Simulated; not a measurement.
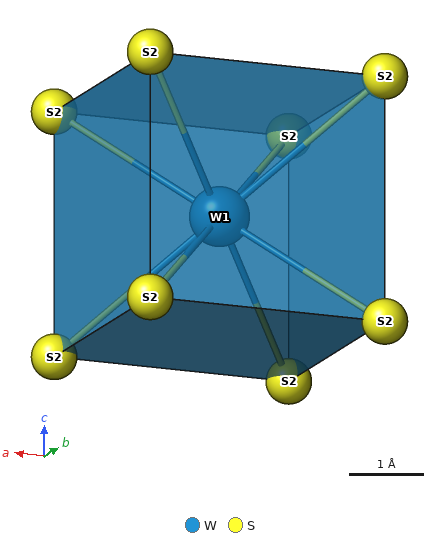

**Figure 1.** The structure (polyhedral view of the cell of the calculation, seen at an oblique angle; polyhedra are completed across the faces of the cell; atoms are numbered from 1 in the order of the input). An atom can appear more than once, as a periodic image.

## Two runs on WS

System: WS (Pm-3m, 2 atoms in the cell).
Method of run 1: Kohn-Sham DFT of a periodic cell, PBE0, built-in PAW, no spin polarisation.

The structure was made by swapping elements on the sites of another compound; it need not be a known phase. Text and figures count atoms from 1; the logs count them from 0 in places.

**Input file, run 1**
```yaml
crystal:
  lattice:
    - [3.44484848, 0.0, 0.0]
    - [0.0, 3.44484848, 0.0]
    - [0.0, 0.0, 3.44484848]
  atoms:
    - { symbol: W, position: [0.5, 0.5, 0.5] }
    - { symbol: S, position: [0.0, 0.0, 0.0] }
hamiltonian:
  xc: pbe0
  pseudopotentials: { kind: paw }
kpoints:
  mp_grid: { grid: [4, 4, 4] }
scf:
  occupations: { method: fermi_dirac, width: 0.05 }
output:
  forces: true
  stress: true
  eigenvalues: true
  write_density: true
  write_potential: true
  elf: true
  volumetric_format: npy
```

Hardware: 1 × NVIDIA H100 80GB HBM3, 2 threads of AMD EPYC (Zen 3), 1656 GiB of memory available, shared host.

**Output, shortened to warnings, some set-up lines, iterations and results (run 1)**
```
Warning: output.stress: scf.convergence.dr2_threshold = 1e-7 eV (the SCF's general default) is looser than the 2e-10 eV advised for a printed stress (1e-10 eV for each atom of the cell: 2). What an SCF threshold leaves in a stress goes as its square root, and in the free energy as the threshold itself, and one threshold admits the most on a small cell: of the crystals measured, under no hybrid …
Warning: output.stress: scf.exx.energy_threshold = 1e-6 eV is looser than the 2e-8 eV advised for a stress under a hybrid functional (1e-8 eV for each atom of the cell: 2). Every SCF of the exchange loop can meet its threshold on dr2 while the loop round them stops early: no threshold on dr2 bounds what that leaves in the stress. Set scf.exx.energy_threshold to 2e-8 eV or tighter. The threshold …
Basis set: ecut = 420 eV, 799 PW (Γ), exchange–correlation on 48×48×48 points (8 copies of the dense FFT grid, shifted against one another)
Symmetry: 48 space group operations
k-points: 10 of 64
Initial density: superposition of atomic densities (neutral atoms: chi_scale 0, normalization atom), corrected by the library's trained network
[...]
SCF iter   1: F=—  HF=-11284.215415 eV  |F-HF|=—  |Δ(HF+E_count)|=         —  Δρ=5.57e-3  dr2=1.61e-2  ethr=1.77e-3  ⟨swp⟩=5.0  Hψ=524  notcnv=0
SCF iter   2: F=—  HF=-11284.213580 eV  |F-HF|=—  |Δ(HF+E_count)|=   1.83e-3  Δρ=3.28e-3  dr2=6.68e-3  ethr=8.06e-5  ⟨swp⟩=2.8  Hψ=282  notcnv=0  defer=1
SCF iter   3: F=—  HF=-11284.212503 eV  |F-HF|=—  |Δ(HF+E_count)|=   1.08e-3  Δρ=2.60e-4  dr2=1.29e-5  ethr=6.25e-8  ⟨swp⟩=4.0  Hψ=712  notcnv=0
SCF iter   4: F=—  HF=-11284.212507 eV  |F-HF|=—  |Δ(HF+E_count)|=   4.24e-6  Δρ=3.78e-5  dr2=9.42e-7  ethr=6.25e-8  ⟨swp⟩=3.0  Hψ=256  notcnv=0
SCF iter   5: F=—  HF=-11284.212507 eV  |F-HF|=—  |Δ(HF+E_count)|=   8.03e-8  Δρ=6.38e-6  dr2=8.37e-9  ethr=4.71e-9  ⟨swp⟩=3.1  Hψ=276  notcnv=0
[... 42 lines ...]
SCF iter   9: F=-11282.454925 eV  HF=-11282.454925 eV  |F-HF|=1.87e-9  |Δ(HF+E_count)|=   8.91e-8  Δρ=4.30e-6  dr2=5.32e-9  ethr=1.00e-12  ⟨swp⟩=5.2  Hψ=416  notcnv=0
SCF 7 converged in 9 iterations: F = -11282.454925 eV  dr2 = 5.32e-9
SCF iter   1: F=—  HF=-11282.454925 eV  |F-HF|=—  |Δ(HF+E_count)|=         —  Δρ=6.44e-6  dr2=6.80e-9  ethr=9.66e-10  ⟨swp⟩=3.5  Hψ=332  notcnv=0
SCF iter   2: F=-11282.454925 eV  HF=-11282.454925 eV  |F-HF|=5.22e-10  |Δ(HF+E_count)|=   1.82e-9  Δρ=3.14e-6  dr2=1.14e-9  ethr=3.32e-11  ⟨swp⟩=3.0  Hψ=262  notcnv=0
SCF 8 converged in 2 iterations: F = -11282.454925 eV  dr2 = 1.14e-9
  Residual-converged pass: ⟨swp⟩=2.8  Hψ=252  notcnv=0  max |occ|·‖R‖ = 2.1e-6 eV (tolerance 2.1e-6 eV)  dr2=1.14e-9  dr2_onsite=9.88e-11  max |Δocc| = 2.8e-13
hybrid outer 7: dexx = +1.113e-9 eV, tail = 4.77e-9 eV, Δε = 8.32e-5 eV (about 8.52e-5 eV left of the loop's levels), ΔF = 1.81e-28 eV/Å (tail 1.21e-28)
hybrid SCF converged: 7 outer / 38 inner (+6 warm-up), last move |dexx| = 1.11e-9 eV, tail = 4.77e-9 eV
Stability not checked: this state was not tested for a lower state beside it, because the functional holds exact exchange (a hybrid, or Hartree-Fock), whose exchange loop this test does not read (fock_operator; see scf.lower_state_search)
Free energy (F): -11282.454925 eV
Frozen-core exchange: fock
Harris-Foulkes:  -11282.454925 eV  (|F-HF|=5.22e-10)
Internal energy: -11282.442255 eV  (E = F + TS)
E sigma→0 (E₀):  -11282.448590 eV
Entropy (-TS):   -0.012670 eV (-6.335 meV/atom)
Fermi energy:    12.385807 eV
--- Per-component energies (eV) ---
  E_band       = -242.535002
  E_kinetic    = 539.503143
  E_local      = -1026.278042  (includes V_loc(G=0)·N_el)
  E_nonlocal   = 31.747187
  E_hartree    = 349.242088
  E_xc         = -274.410558
  E_vxc        = -244.212803  (∫ρ·V_xc dr)
  E_exx        = -57.771371  (= α·E_x^exact, valence–valence)
  E_paw        = -9184.101698  (= ΣΔE_a)
  E_vpaw       = -126.235480  (= ΣTr[D̂ρ^β])
  E_aug_tail   = -0.000064  (compensation charges beyond the density's cutoff)
  E_ewald      = -1657.345143
  E_core_change = -3.027797  (= ΣΔE_core)
  E_smearing   = -0.012670  (= −TS)
  E_closure    = -0.000000  (closes the sum)
  Σ components = -11282.454925   (vs F -11282.454925, Δ=0.00e0)
--- Forces (eV/Å), atoms counted from 1 ---
  atom   1  W      0.00000000     0.00000000     0.00000000
  atom   2  S     -0.00000000     0.00000000     0.00000000
  max |Σ_I F_I| component: 1.72e-28 eV/Å
--- Stress (GPa, compression-positive) ---
      -39.328954       0.000000       0.000000
       -0.000000     -39.328954      -0.000000
        0.000000      -0.000000     -39.328954
  P = ⅓ Tr σ = -39.3290 GPa (-393.290 kbar)
```

Run 2 used a changed input.

**The two runs side by side**

```tsv
quantity	run 1	run 2
outcome	converged	converged
free energy per atom (eV)	−5641.2275	−5645.0484
energy per atom, smearing taken to zero (eV)	−5641.2243	−5645.0454
gap on the mesh (eV)	0.00	0.00
pressure (GPa)	−39.33	−43.54
largest force (eV/Å)	0.000	0.000
SCF iterations	44	38
irreducible k-points	10	10
plane waves at Γ	799	1021
wall time (shared host)	51 s	20 s
```

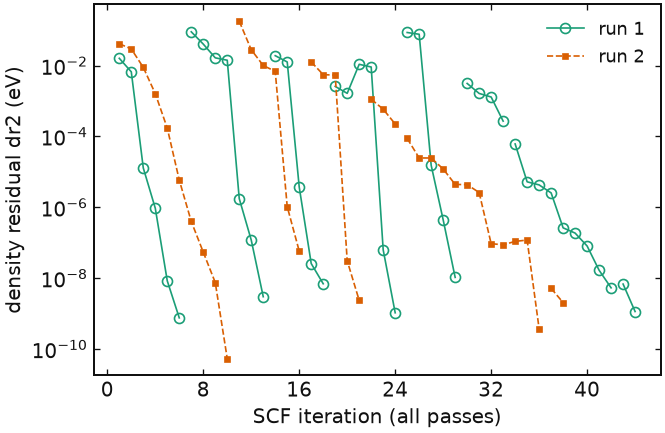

**Figure 2.** Convergence of the two runs: density residual dr2 against the SCF iteration. A break in a curve parts two SCF passes. Run 1 takes 44 iterations in all, and run 2 takes 38.

Which change of the input explains these differences?

The change (lines with − go, lines with + come):
```diff
-  xc: pbe0
+  xc: r2scan50
```

The total energies belong to different methods, so their difference says nothing on which is more stable or more accurate. The pressure goes from −39.33 to −43.54 GPa. The functional changes from PBE0 to r2scan50. The SCF takes 38 iterations against 44. The default cutoff goes from 420 to 500 eV with the change. The plane waves at Γ go from 799 to 1021. On the same kind of shared host run 2 took about 0.4 times as long.

**Output, shortened to warnings, some set-up lines, iterations and results (run 2)**
```
Warning: output.stress: scf.convergence.dr2_threshold = 1e-7 eV (the SCF's general default) is looser than the 2e-10 eV advised for a printed stress (1e-10 eV for each atom of the cell: 2). What an SCF threshold leaves in a stress goes as its square root, and in the free energy as the threshold itself, and one threshold admits the most on a small cell: of the crystals measured, under no hybrid …
Warning: output.stress: scf.exx.energy_threshold = 1e-6 eV is looser than the 2e-8 eV advised for a stress under a hybrid functional (1e-8 eV for each atom of the cell: 2). Every SCF of the exchange loop can meet its threshold on dr2 while the loop round them stops early: no threshold on dr2 bounds what that leaves in the stress. Set scf.exx.energy_threshold to 2e-8 eV or tighter. The threshold …
Basis set: ecut = 500 eV, 1021 PW (Γ), exchange–correlation on 108×108×108 points (64 copies of the dense FFT grid, shifted against one another)
Symmetry: 48 space group operations
k-points: 10 of 64
Initial density: superposition of atomic densities (neutral atoms: chi_scale 0, normalization atom), corrected by the library's trained network
[...]
SCF iter   1: F=—  HF=-11300.106210 eV  |F-HF|=—  |Δ(HF+E_count)|=         —  Δρ=1.14e-2  dr2=4.15e-2  dr2_τ=1.11e-2  ethr=1.77e-3  ⟨swp⟩=5.2  Hψ=527  notcnv=0
SCF iter   2: F=—  HF=-11300.140942 eV  |F-HF|=—  |Δ(HF+E_count)|=   3.47e-2  Δρ=8.93e-3  dr2=2.96e-2  dr2_τ=5.44e-3  ethr=2.07e-4  ⟨swp⟩=4.5  Hψ=424  notcnv=0
SCF iter   3: F=—  HF=-11300.138903 eV  |F-HF|=—  |Δ(HF+E_count)|=   2.04e-3  Δρ=7.41e-3  dr2=8.94e-3  dr2_τ=5.44e-4  ethr=1.48e-4  ⟨swp⟩=3.1  Hψ=336  notcnv=0
SCF iter   4: F=—  HF=-11300.143589 eV  |F-HF|=—  |Δ(HF+E_count)|=   4.69e-3  Δρ=3.36e-3  dr2=1.62e-3  dr2_τ=1.14e-4  ethr=4.47e-5  ⟨swp⟩=2.8  Hψ=265  notcnv=0
SCF iter   5: F=—  HF=-11300.144365 eV  |F-HF|=—  |Δ(HF+E_count)|=   7.76e-4  Δρ=8.19e-4  dr2=1.72e-4  dr2_τ=2.41e-5  ethr=8.12e-6  ⟨swp⟩=3.3  Hψ=376  notcnv=0
[... 34 lines ...]
SCF iter  12: F=-11290.096725 eV  HF=-11290.096725 eV  |F-HF|=2.02e-10  |Δ(HF+E_count)|=   2.84e-8  Δρ=9.20e-7  dr2=3.71e-10  dr2_τ=1.46e-10  ethr=1.00e-12  ⟨swp⟩=5.0  Hψ=474 …
SCF 5 converged in 12 iterations: F = -11290.096725 eV  dr2 = 3.71e-10
SCF iter   1: F=—  HF=-11290.096723 eV  |F-HF|=—  |Δ(HF+E_count)|=         —  Δρ=4.93e-6  dr2=5.14e-9  dr2_τ=5.38e-9  ethr=7.20e-9  ⟨swp⟩=3.1  Hψ=373  notcnv=0
SCF iter   2: F=-11290.096723 eV  HF=-11290.096723 eV  |F-HF|=3.80e-10  |Δ(HF+E_count)|=   1.10e-8  Δρ=2.61e-6  dr2=2.04e-9  dr2_τ=4.25e-10  ethr=1.18e-11  ⟨swp⟩=3.4  Hψ=345  …
SCF 6 converged in 2 iterations: F = -11290.096723 eV  dr2 = 2.04e-9
  Residual-converged pass: ⟨swp⟩=2.0  Hψ=220  notcnv=0  max |occ|·‖R‖ = 2.4e-6 eV (tolerance 2.4e-6 eV)  dr2=2.04e-9  dr2_τ=4.25e-10  dr2_onsite=5.08e-11  max |Δocc| = 3.2e-14
hybrid outer 5: dexx = +1.734e-8 eV, tail = 5.57e-9 eV, Δε = 3.30e-4 eV (about 7.62e-5 eV left of the loop's levels), ΔF = 2.00e-29 eV/Å (tail 1.13e-29)
hybrid SCF converged: 5 outer / 28 inner (+10 warm-up), last move |dexx| = 1.73e-8 eV, tail = 5.57e-9 eV
Stability not checked: this state was not tested for a lower state beside it, because the functional holds exact exchange (a hybrid, or Hartree-Fock), whose exchange loop this test does not read (fock_operator; see scf.lower_state_search)
Free energy (F): -11290.096723 eV
Frozen-core exchange: fock
Harris-Foulkes:  -11290.096723 eV  (|F-HF|=3.80e-10)
Internal energy: -11290.084713 eV  (E = F + TS)
E sigma→0 (E₀):  -11290.090718 eV
Entropy (-TS):   -0.012010 eV (-6.005 meV/atom)
Fermi energy:    12.947844 eV
--- Per-component energies (eV) ---
  E_band       = -290.197128
  E_kinetic    = 537.896526
  E_local      = -1019.829466  (includes V_loc(G=0)·N_el)
  E_nonlocal   = 32.709708
  E_hartree    = 345.692565
  E_xc         = -182.732671
  E_vxc        = -181.702544  (∫ρ·V_xc dr)
  E_exx        = -115.655399  (= α·E_x^exact, valence–valence)
  E_paw        = -9224.605286  (= ΣΔE_a)
  E_vpaw       = -125.606480  (= ΣTr[D̂ρ^β])
  E_aug_tail   = -0.000044  (compensation charges beyond the density's cutoff)
  E_vtau       = 6.260444  (kinetic-family band-sum trace: ∫τ·v_τ [+ j·A + Jᵃ·Aᵃ] dr)
  E_ewald      = -1657.345143
  E_core_change = -6.215503  (= ΣΔE_core)
  E_smearing   = -0.012010  (= −TS)
  E_closure    = 0.000000  (closes the sum)
  Σ components = -11290.096723   (vs F -11290.096723, Δ=0.00e0)
--- Forces (eV/Å), atoms counted from 1 ---
  atom   1  W      0.00000000     0.00000000     0.00000000
  atom   2  S      0.00000000    -0.00000000    -0.00000000
  max |Σ_I F_I| component: 2.34e-29 eV/Å
--- Stress (GPa, compression-positive) ---
      -43.538158      -0.000000       0.000000
        0.000000     -43.538158       0.000000
        0.000000       0.000000     -43.538158
  P = ⅓ Tr σ = -43.5382 GPa (-435.382 kbar)
```

For both runs: Warnings: the exchange loop's threshold is looser than advised for the stress; the SCF threshold is looser than advised for the printed stress. Spin–orbit coupling is left out, which matters for W. For run 1: The cell is under a tension of 39 GPa at this level, so it is not at its volume of zero pressure. For run 2: The cell is under a tension of 44 GPa at this level, so it is not at its volume of zero pressure.
